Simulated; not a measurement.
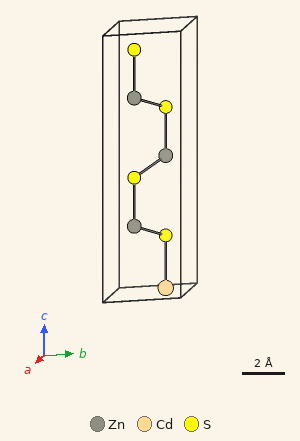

Phonons of crystalline Zn3CdS4 (a generated structure), space group P3m1 (No. 156), at the zone centre. A ball-and-stick model of the cell of the calculation, seen slightly off an axis.

The calculation used an electronic-structure code, DFT PBE, scalar-relativistic, plane waves, PAW.

Input file:
```yaml
crystal:
  lattice:
    - [3.9198340252, 2.89e-08, 0.0]
    - [-1.9599170376, 3.39467583, 0.0]
    - [0.0, 0.0, 12.960539152]
  atoms:
    - { symbol: Zn, position: [0.3333333333, 0.6666666667, 0.5026702548] }
    - { symbol: Zn, position: [0.6666666667, 0.3333333333, 0.2619914303] }
    - { symbol: Zn, position: [0.6666666667, 0.3333333333, 0.7428111929] }
    - { symbol: Cd, position: [0.3333333333, 0.6666666667, 0.0064104719] }
    - { symbol: S, position: [0.3333333333, 0.6666666667, 0.2031927107] }
    - { symbol: S, position: [0.3333333333, 0.6666666667, 0.6847620862] }
    - { symbol: S, position: [0.6666666667, 0.3333333333, 0.4440667962] }
    - { symbol: S, position: [0.6666666667, 0.3333333333, 0.9240940571] }
basis:
  ecutwfc: 420
kpoints:
  mp_grid: { grid: [12, 12, 2] }
hamiltonian:
  xc: pbe
scf:
  occupations: { method: fixed }
output:
  eigenvalues: true
phonons:
  method: dfpt
  dielectric: true
  rigid_motions: translations
  eigenvectors: true
  qmesh: [2, 2, 1]
  temperatures: { t_max: 1000, t_step: 100 }
  qpath:
    path:
      - [[0.0, 0.0, 0.0], [0.5, 0.0, 0.0], [0.33333333, 0.33333333, 0.0], [0.0, 0.0, 0.0], [0.0, 0.0, 0.5], [0.5, 0.0, 0.5], [0.33333333, 0.33333333, 0.5], [0.0, 0.0, 0.5]]
      - [[0.5, 0.0, 0.5], [0.5, 0.0, 0.0]]
      - [[0.33333333, 0.33333333, 0.5], [0.33333333, 0.33333333, 0.0]]
    npoints: 8
```

Run as
```bash
dft run input.yaml --threads 4 --pin off --max-ram 8192MiB --backend cpu --events-out ev --progress --plain --runs-dir out
```

Frequencies are those without the non-analytic (LO–TO) term.

> Which optical modes does it have, at what frequencies, and is it stable there?

The calculation's cell holds 8 atoms, so there are 21 optical modes, in 14 levels. The optical modes span 7E + 7A₁. No level is unstable.

```json
{"level": "1", "symmetry": "E", "frequency (cm⁻¹)": "43", "activity": "infrared- and Raman-active"}
{"level": "2", "symmetry": "E", "frequency (cm⁻¹)": "53", "activity": "infrared- and Raman-active"}
{"level": "3", "symmetry": "E", "frequency (cm⁻¹)": "66", "activity": "infrared- and Raman-active"}
{"level": "4", "symmetry": "A₁", "frequency (cm⁻¹)": "119", "activity": "infrared- and Raman-active"}
{"level": "5", "symmetry": "A₁", "frequency (cm⁻¹)": "132", "activity": "infrared- and Raman-active"}
{"level": "6", "symmetry": "A₁", "frequency (cm⁻¹)": "177", "activity": "infrared- and Raman-active"}
{"level": "7", "symmetry": "E", "frequency (cm⁻¹)": "241", "activity": "infrared- and Raman-active"}
{"level": "8", "symmetry": "E", "frequency (cm⁻¹)": "246", "activity": "infrared- and Raman-active"}
{"level": "9", "symmetry": "E", "frequency (cm⁻¹)": "248", "activity": "infrared- and Raman-active"}
{"level": "10", "symmetry": "A₁", "frequency (cm⁻¹)": "252", "activity": "infrared- and Raman-active"}
{"level": "11", "symmetry": "E", "frequency (cm⁻¹)": "254", "activity": "infrared- and Raman-active"}
{"level": "12", "symmetry": "A₁", "frequency (cm⁻¹)": "305", "activity": "infrared- and Raman-active"}
{"level": "13", "symmetry": "A₁", "frequency (cm⁻¹)": "319", "activity": "infrared- and Raman-active"}
{"level": "14", "symmetry": "A₁", "frequency (cm⁻¹)": "325", "activity": "infrared- and Raman-active"}
```

The modes drawn as arrows (one member of each degenerate set), 6 of the levels:

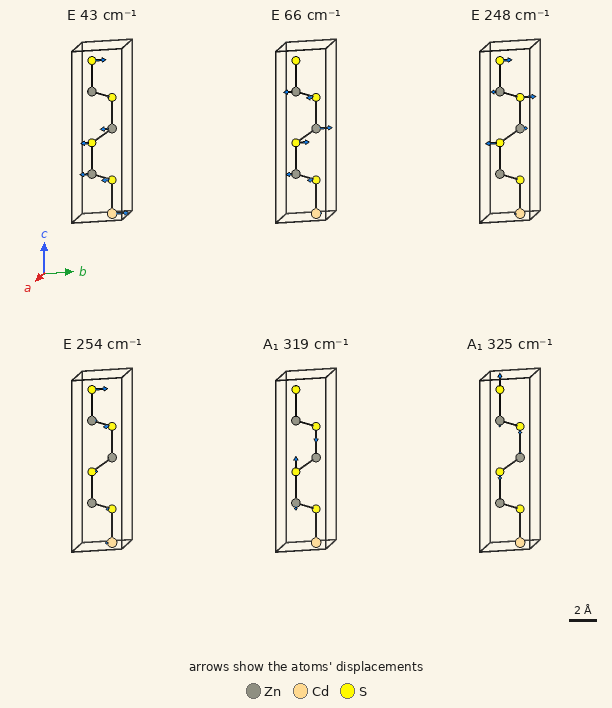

Timing: the PBE phonon run behind this took 16 min of wall time on 4 threads of AMD EPYC 7R43 (Zen 3), with a peak memory of 3.2 GiB. The host was shared, so the time is rough. The program was a development build.
